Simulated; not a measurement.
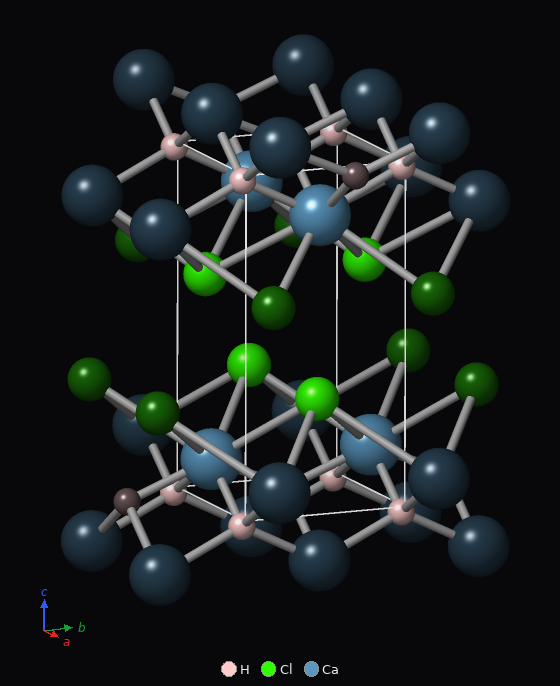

The crystal in a ball-and-stick representation, seen slightly off an axis. The frame is the unit cell; atoms at its boundary are shown with their periodic copies. Bonded atoms from the next cells complete the picture, in fainter colours.

CaHCl, a = 3.78 Å, b = 3.78 Å, c = 7.75 Å, α = 89.93°, β = 89.72°, γ = 89.32°.

The numbers come from DFT, PAW plane waves, PBE, using a cutoff energy of 420 eV, a 5×5×3 mesh of k-points, Fermi-Dirac smearing of 0.1 eV, no spin polarisation.

Q: Is it conducting or gapped at this level?

A: An insulator at this level, with a gap of 4.20 eV on the k-mesh (the true edges may lie between mesh points, so the gap can be somewhat smaller).

Q: What is the computed pressure?

A: The computed pressure is 1.5 GPa (compressed: it would expand). The stress isn't hydrostatic: its largest component is 3.7 GPa in size.

Shown is a generated cell, made by substituting some atoms of a known structure, with the atoms shaken, as it stood before any relaxation. A calculation with the program used it as input.

At this level of theory the cell isn't at rest (force components up to 2.7 eV/Å), so its distances can differ from those at equilibrium, the more so the softer the solid.

The run behind this (6 atoms in its input) needed 35 s of wall time on 2 threads (processor not recorded). The program was a development build.
